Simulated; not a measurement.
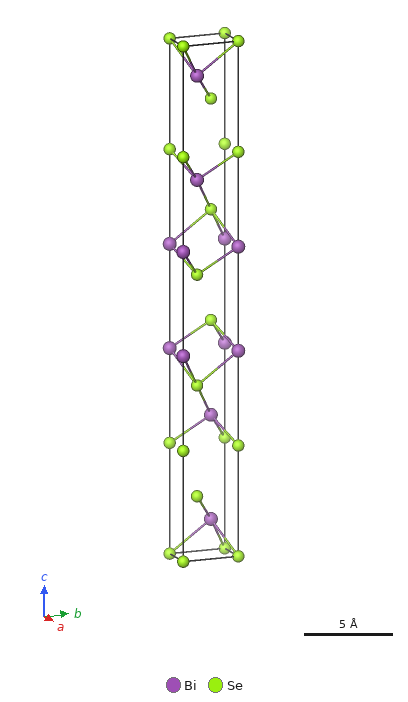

Figure 1. The structure as given in the input (ball-and-stick view of the cell 3 times as large as that of the calculation, set on its symmetry axes, seen slightly off an axis). An atom can appear more than once, as a periodic image. Near neighbours in the periodic cell (some may lie outside the picture): Bi has 6 Se at 2.86 to 3.08 Å; Se has 3 Bi at 2.86 Å; Se has 6 Bi at 3.08 Å.

# Run report: Bi2Se3, band-structure calculation (part 1 of 2)

- system: Bi2Se3 (R-3m, 5 atoms in the cell)
- method: DFT, HSE06, plane waves, PAW, no spin polarisation (unnamed code)

The structure was built on a prototype by a generator. The geometry comes from this level: r2scan-rvv10 (a point of a series of strains). It belongs to a series of runs on one base structure; here: uniaxial_z strain +1.0%. Figures and captions count atoms from 1; the log counts them from 0 in places.

Input
```yaml
crystal:
  lattice:
    - [2.071183569, 1.1957983911, 9.8518593788]
    - [-2.071183569, 1.1957983911, 9.8518593788]
    - [0.0, -2.3915967823, 9.8518593788]
  atoms:
    - { symbol: Bi, position: [0.3989150331, 0.3989150331, 0.3989150331] }
    - { symbol: Bi, position: [0.6010849669, 0.6010849669, 0.6010849669] }
    - { symbol: Se, position: [0.2149816841, 0.2149816841, 0.2149816841] }
    - { symbol: Se, position: [0.7850183159, 0.7850183159, 0.7850183159] }
    - { symbol: Se, position: [0.0, 0.0, 0.0] }
kpoints:
  mp_grid: { grid: [4, 4, 4] }
  band_path:
    path:
      - [0.0, 0.0, 0.0]
      - [0.5, 0.5, 0.5]
      - [0.8233141803, 0.1766858197, 0.5]
      - [0.5, -0.1766858197, 0.1766858197]
      - [0.5, 0.0, 0.0]
      - [0.3383429098, -0.3383429098, 0.0]
      - [0.6616570902, 0.0, 0.3383429098]
      - [0.5, 0.0, 0.5]
    npoints: 1
hamiltonian:
  xc: hse06
scf:
  occupations: { method: fixed }
  n_extra_bands: 5
output:
  forces: true
  stress: true
  eigenvalues: true
  write_density: true
  write_potential: true
  elf: true
  volumetric_format: npy
```

Hardware: 1 × NVIDIA H100 80GB HBM3, 2 threads of AMD EPYC (Zen 3), 1656 GiB of memory available, shared host.

What the program printed
```
Warning: output.stress: scf.convergence.dr2_threshold = 1e-7 eV (the SCF's general default) is looser than the 5e-10 eV advised for a printed stress (1e-10 eV for each atom of the cell: 5). What an SCF threshold leaves in a stress goes as its square root, and in the free energy as the threshold itself, and one threshold admits the most on a small cell: of the crystals measured, under no hybrid functional and no lock of the moments, on runs that ended without the residual-converged pass, on stresses that held no estimate of that error, the worst erred by over 100 MPa in a component at 1e-7 eV an atom and by under 5 at 1e-10. Set scf.convergence.dr2_threshold to 5e-10 eV or tighter. The threshold is an SCF's pass mark: one that does not reach it within its budget of iterations ends unconverged, or closes short of it on a stop that the run arms, and scf.convergence.dr2_threshold's page says what that costs each kind of run
Warning: output.stress: scf.exx.energy_threshold = 1e-6 eV is looser than the 5e-8 eV advised for a stress under a hybrid functional (1e-8 eV for each atom of the cell: 5). Every SCF of the exchange loop can meet its threshold on dr2 while the loop round them stops early: no threshold on dr2 bounds what that leaves in the stress. Set scf.exx.energy_threshold to 5e-8 eV or tighter. The threshold is the loop's pass mark: a loop that does not reach it within its budget of cycles ends unconverged, and scf.exx.energy_threshold's page has the law
basis.fft_grid_basis auto: the FFT boxes are laid along the combinations [[1, -1, 0], [0, 1, 0], [0, -1, 1]] of the cell's own vectors, 4.142, 10.138 and 4.142 Å long. The dense box has 30×72×30 points. Along the cell's own vectors, as sized, it would have 72×72×72, 5.76 times as many. Of the 12 symmetry operations that the crystal satisfies within crystal.symmetry.tolerance (time reversal apart; of a slab, those that keep its plane) the dense box along the cell's own vectors carries 12, and the one as laid loses 8 of those. basis.fft_grid_basis: typed keeps the cell's own vectors: state it where this run's energies or levels are differenced outside the engine with another run's, or held beside a run that keeps those vectors. Those combinations have planes normal to reciprocal vector 3, as the cell's own vectors have. Each planar average written beside output.write_density, output.write_potential has a row for each plane of the box: 30. The volumetric files lie along those combinations, not along the cell's own vectors: a cube or XSF file states them, and fields.json those of NumPy files.
scf.n_extra_bands = 5 over 39 filled bands (N_el = 78.0): the run solves 44 bands
Engine: dft, x86_64-unknown-linux-gnu
Pseudopotentials: kind: paw
Pseudopotential: Bi, paw, valence charge 15, recommended cutoff 420 eV (normal), Bi.paw
Pseudopotential: Se, paw, valence charge 16, recommended cutoff 420 eV (normal), Se.paw
Functional definition: HSE06
  parameter a = 0.25
  parameter omega = 0.11/bohr
  exchange = pbe_x - a*pbe_x_sr(omega) + a*exact_x_sr(omega)
  correlation = pbe_c
davidson cushion auto → on  (no smearing: the cushion is to keep the highest requested band from converging to the state above it; pin scf.eigensolver.cushion to override)
Crystal: 5 atoms, lattice volume = 146.402 Å³
Basis set: ecut = 420 eV, 2811 PW (Γ), FFT grids on a1−a2, a2, −a2+a3, exchange–correlation on 60×144×60 points (8 copies of the dense FFT grid, shifted against one another)
Bands: 44, of which v1, the nominal top of the filled ones, is band 39 counted from 1 (38 counted from 0)
Symmetry: 12 space group operations
Space group: R-3m (ITA 166), of the structure as read, at distance tolerance 5.3e-5 Å
k-points: 13 of 64
Non-local potential: Bi, projectors of the file, l = 0: 2, l = 1: 2, l = 2: 2, l = 3: 2
Non-local potential: Se, projectors of the file, l = 0: 2, l = 1: 2, l = 2: 3, l = 3: 1
PAW form: soft (Blöchl's): semilocal exchange-correlation on the pseudo side does not see the compensation charge
PAW frozen core: Bi, regenerated for the run's functional, and the local potential with it (the file was generated under x = pbe(κ = 0.804, μ = 0.2195149727645171), c = pbe(β = 0.06672455060314922))
PAW frozen core: Se, regenerated for the run's functional, and the local potential with it (the file was generated under x = pbe(κ = 0.804, μ = 0.2195149727645171), c = pbe(β = 0.06672455060314922))
PAW one-centre angular grid: Bi, 590 points (default); XC on 64 Gauss nodes
PAW one-centre angular grid: Se, 590 points (default); XC on 64 Gauss nodes
Initial density: superposition of atomic densities (neutral atoms: chi_scale 0, normalization atom), corrected by the library's trained network
Initial wavefunctions: pseudopotential atomic-orbital guess
Functional: x = pbe(κ = 0.804, μ = 0.2195149727645171), c = pbe(β = 0.06672455060314922), warm-up for x = pbe(κ = 0.804, μ = 0.2195149727645171) + 0.25 (exact − pbe) at short range (hse, ω = 0.20786987370883472 Å⁻¹), c = pbe(β = 0.06672455060314922); HSE06 as pw.x's `hse` composes it (authors' and Libxc's form: `xc: wpbeh`)
SCF iter   1: F=—  HF=-41202.269289 eV  |F-HF|=—  |Δ(HF+E_count)|=         —  Δρ=1.36e-3  dr2=5.94e-3  ethr=1.77e-3  ⟨swp⟩=6.1  Hψ=2236  notcnv=0
preconditioner: auto → none  [insulator: Δε(μ)=0.397 eV  Ē_g=8.345 eV  n_scr=42 (ndim 8)  ℏωp=16.2 eV  f_vac=0.052]
SCF iter   2: F=—  HF=-41202.273948 eV  |F-HF|=—  |Δ(HF+E_count)|=   4.66e-3  Δρ=1.50e-3  dr2=2.64e-2  ethr=7.62e-6  ⟨swp⟩=4.6  Hψ=2143  notcnv=0
SCF iter   3: F=—  HF=-41202.271863 eV  |F-HF|=—  |Δ(HF+E_count)|=   2.09e-3  Δρ=8.67e-4  dr2=7.94e-3  ethr=7.62e-6  ⟨swp⟩=4.2  Hψ=1473  notcnv=0  defer=1
iter 4 solved again at ethr=6.60e-7 eV; its pass at ethr=7.62e-6 eV (dr2=5.15e-4 eV) is discarded
SCF iter   4: F=—  HF=-41202.271118 eV  |F-HF|=—  |Δ(HF+E_count)|=   7.45e-4  Δρ=3.13e-4  dr2=5.34e-4  ethr=6.60e-7  ⟨swp⟩=2.9  Hψ=2581  notcnv=0
SCF iter   5: F=—  HF=-41202.271188 eV  |F-HF|=—  |Δ(HF+E_count)|=   7.07e-5  Δρ=8.87e-5  dr2=1.79e-5  ethr=6.60e-7  ⟨swp⟩=3.1  Hψ=1344  notcnv=0
SCF iter   6: F=-41202.271207 eV  HF=-41202.271206 eV  |F-HF|=9.00e-7  |Δ(HF+E_count)|=   1.73e-5  Δρ=1.92e-5  dr2=4.09e-7  ethr=2.30e-8  ⟨swp⟩=3.9  Hψ=1538  notcnv=0
SCF 1 stopped early in 6 iterations: F = -41202.271207 eV  dr2 = 4.09e-7
  greatest PAW one-centre occupation: 1.000 electrons in one spin orbital (limit 2), on the Se atom at site 3 (counted from 0), in its partial waves of l = 2
Initial density: handed on by an earlier stage of this run
Initial wavefunctions: those handed on with the density
Functional: x = pbe(κ = 0.804, μ = 0.2195149727645171) + 0.25 (exact − pbe) at short range (hse, ω = 0.20786987370883472 Å⁻¹), c = pbe(β = 0.06672455060314922); HSE06 as pw.x's `hse` composes it (authors' and Libxc's form: `xc: wpbeh`)
Exchange kernel: α = 0.2500, screened, ω = 0.2079 Å⁻¹, Wigner–Seitz truncation, v(0) = 1038.4539 eV·Å³, q-mesh 4×4×4, nearest image of the exchange supercell L = 16.57 Å, pair-density grid 24×72×24, without the augmentation charges, whose exchange is taken in its separable form by FFT convolution over the k-point mesh (the finest that the files' search goes to), smooth part of the exact exchange by density-matrix convolution in up to 4.68 GiB of GPU memory as planned if the GPU has room (build and FFT work areas not counted)
Frozen-core exchange: fock
SCF iter   1: F=—  HF=-41214.024303 eV  |F-HF|=—  |Δ(HF+E_count)|=         —  Δρ=4.79e-3  dr2=5.04e-2  ethr=5.25e-9  ⟨swp⟩=9.8  Hψ=4070  notcnv=0
preconditioner: auto → none  [insulator: Δε(μ)=0.857 eV  Ē_g=9.527 eV  n_scr=42 (ndim 8)  ℏωp=16.2 eV  f_vac=0.054]
SCF iter   2: F=—  HF=-41214.013739 eV  |F-HF|=—  |Δ(HF+E_count)|=   1.06e-2  Δρ=3.61e-3  dr2=9.42e-2  ethr=5.25e-9  ⟨swp⟩=8.1  Hψ=3533  notcnv=0  defer=1
SCF iter   3: F=—  HF=-41214.009571 eV  |F-HF|=—  |Δ(HF+E_count)|=   4.17e-3  Δρ=2.62e-3  dr2=6.82e-2  ethr=5.25e-9  ⟨swp⟩=8.4  Hψ=3406  notcnv=0
SCF iter   4: F=—  HF=-41214.001614 eV  |F-HF|=—  |Δ(HF+E_count)|=   7.96e-3  Δρ=1.19e-3  dr2=1.05e-2  ethr=5.25e-9  ⟨swp⟩=7.4  Hψ=2897  notcnv=0
SCF iter   5: F=—  HF=-41214.018125 eV  |F-HF|=—  |Δ(HF+E_count)|=   1.65e-2  Δρ=1.03e-3  dr2=3.36e-3  ethr=5.25e-9  ⟨swp⟩=6.3  Hψ=3073  notcnv=0
SCF iter   6: F=—  HF=-41214.017501 eV  |F-HF|=—  |Δ(HF+E_count)|=   6.24e-4  Δρ=3.31e-4  dr2=3.20e-4  ethr=5.25e-9  ⟨swp⟩=5.8  Hψ=2572  notcnv=0
SCF iter   7: F=—  HF=-41214.018039 eV  |F-HF|=—  |Δ(HF+E_count)|=   5.38e-4  Δρ=1.88e-4  dr2=2.43e-4  ethr=5.25e-9  ⟨swp⟩=5.0  Hψ=2323  notcnv=0
SCF iter   8: F=—  HF=-41214.018004 eV  |F-HF|=—  |Δ(HF+E_count)|=   3.47e-5  Δρ=3.46e-5  dr2=9.97e-6  ethr=5.25e-9  ⟨swp⟩=4.7  Hψ=1817  notcnv=0
SCF iter   9: F=—  HF=-41214.018030 eV  |F-HF|=—  |Δ(HF+E_count)|=   2.56e-5  Δρ=5.09e-5  dr2=2.29e-5  ethr=5.25e-9  ⟨swp⟩=4.2  Hψ=1611  notcnv=0
SCF iter  10: F=-41214.018027 eV  HF=-41214.018027 eV  |F-HF|=9.55e-8  |Δ(HF+E_count)|=   3.17e-6  Δρ=4.70e-6  dr2=7.08e-7  ethr=5.25e-9  ⟨swp⟩=4.0  Hψ=1434  notcnv=0
SCF 2 stopped early in 10 iterations: F = -41214.018027 eV  dr2 = 7.08e-7
  Residual-converged pass: ⟨swp⟩=4.0  Hψ=1810  notcnv=0  max |occ|·‖R‖ = 6.6e-6 eV (tolerance 6.7e-6 eV)  dr2=6.98e-7  dr2_onsite=1.78e-9  max |Δocc| = 0.0e0
hybrid outer 1: dexx = +2.075e-2 eV, tail = 1.46e-4 eV
Exchange kernel: α = 0.2500, screened, ω = 0.2079 Å⁻¹, Wigner–Seitz truncation, v(0) = 1038.4539 eV·Å³, q-mesh 4×4×4, nearest image of the exchange supercell L = 16.57 Å, pair-density grid 24×72×24, without the augmentation charges, whose exchange is taken in its separable form by FFT convolution over the k-point mesh (the finest that the files' search goes to), smooth part of the exact exchange by density-matrix convolution in up to 4.68 GiB of GPU memory as planned if the GPU has room (build and FFT work areas not counted)
Frozen-core exchange: fock
SCF iter   1: F=—  HF=-41214.018067 eV  |F-HF|=—  |Δ(HF+E_count)|=         —  Δρ=4.99e-5  dr2=3.47e-6  ethr=9.36e-7  ⟨swp⟩=2.1  Hψ=1262  notcnv=0
preconditioner: auto → none  [insulator: Δε(μ)=0.858 eV  Ē_g=9.516 eV  n_scr=42 (ndim 8)  ℏωp=16.2 eV  f_vac=0.054]
SCF iter   2: F=—  HF=-41214.018069 eV  |F-HF|=—  |Δ(HF+E_count)|=   2.39e-6  Δρ=2.29e-5  dr2=4.88e-7  ethr=4.08e-9  ⟨swp⟩=4.0  Hψ=2193  notcnv=0
SCF iter   3: F=—  HF=-41214.018071 eV  |F-HF|=—  |Δ(HF+E_count)|=   1.31e-6  Δρ=1.45e-5  dr2=2.91e-7  ethr=3.84e-10  ⟨swp⟩=4.1  Hψ=1913  notcnv=0
SCF iter   4: F=—  HF=-41214.018071 eV  |F-HF|=—  |Δ(HF+E_count)|=   5.34e-8  Δρ=2.92e-6  dr2=1.14e-8  ethr=3.41e-10  ⟨swp⟩=3.0  Hψ=1331  notcnv=0
SCF iter   5: F=—  HF=-41214.018071 eV  |F-HF|=—  |Δ(HF+E_count)|=   2.92e-8  Δρ=9.81e-7  dr2=2.34e-9  ethr=9.51e-12  ⟨swp⟩=4.6  Hψ=1621  notcnv=0
SCF iter   6: F=-41214.018071 eV  HF=-41214.018071 eV  |F-HF|=1.67e-10  |Δ(HF+E_count)|=   1.08e-9  Δρ=3.06e-7  dr2=1.87e-10  ethr=2.59e-12  ⟨swp⟩=3.0  Hψ=1581  notcnv=0
SCF 3 converged in 6 iterations: F = -41214.018071 eV  dr2 = 1.87e-10
  Residual-converged pass: ⟨swp⟩=3.3  Hψ=1596  notcnv=0  max |occ|·‖R‖ = 6.8e-7 eV (tolerance 7.0e-7 eV)  dr2=1.83e-10  dr2_onsite=3.84e-10  max |Δocc| = 0.0e0
hybrid outer 2: dexx = +1.544e-6 eV, tail = 5.08e-8 eV, Δε = 1.66e-3 eV (about 5.29e-5 eV left of the loop's levels), ΔF = 9.79e-3 eV/Å (tail 1.47e-3)
Exchange kernel: α = 0.2500, screened, ω = 0.2079 Å⁻¹, Wigner–Seitz truncation, v(0) = 1038.4539 eV·Å³, q-mesh 4×4×4, nearest image of the exchange supercell L = 16.57 Å, pair-density grid 24×72×24, without the augmentation charges, whose exchange is taken in its separable form by FFT convolution over the k-point mesh (the finest that the files' search goes to), smooth part of the exact exchange by density-matrix convolution in up to 4.68 GiB of GPU memory as planned if the GPU has room (build and FFT work areas not counted)
Frozen-core exchange: fock
SCF iter   1: F=—  HF=-41214.018071 eV  |F-HF|=—  |Δ(HF+E_count)|=         —  Δρ=1.35e-6  dr2=3.02e-9  ethr=3.25e-10  ⟨swp⟩=3.0  Hψ=1284  notcnv=0
preconditioner: auto → none  [insulator: Δε(μ)=0.859 eV  Ē_g=9.516 eV  n_scr=42 (ndim 8)  ℏωp=16.2 eV  f_vac=0.054]
SCF iter   2: F=-41214.018071 eV  HF=-41214.018071 eV  |F-HF|=7.28e-12  |Δ(HF+E_count)|=  6.55e-11  Δρ=2.32e-7  dr2=1.59e-10  ethr=3.62e-12  ⟨swp⟩=4.0  Hψ=2105  notcnv=0
SCF 4 converged in 2 iterations: F = -41214.018071 eV  dr2 = 1.59e-10
  Residual-converged pass: ⟨swp⟩=2.2  Hψ=1175  notcnv=0  max |occ|·‖R‖ = 1.1e-6 eV (tolerance 1.1e-6 eV)  dr2=1.59e-10  dr2_onsite=2.77e-11  max |Δocc| = 0.0e0
```

The HSE06 single point behind this (5 atoms in its input) took 1.8 min of wall time on one NVIDIA H100 GPU, with 2 threads of AMD EPYC 7R13 (Zen 3). The machine was shared, and the unnamed code was a development build.
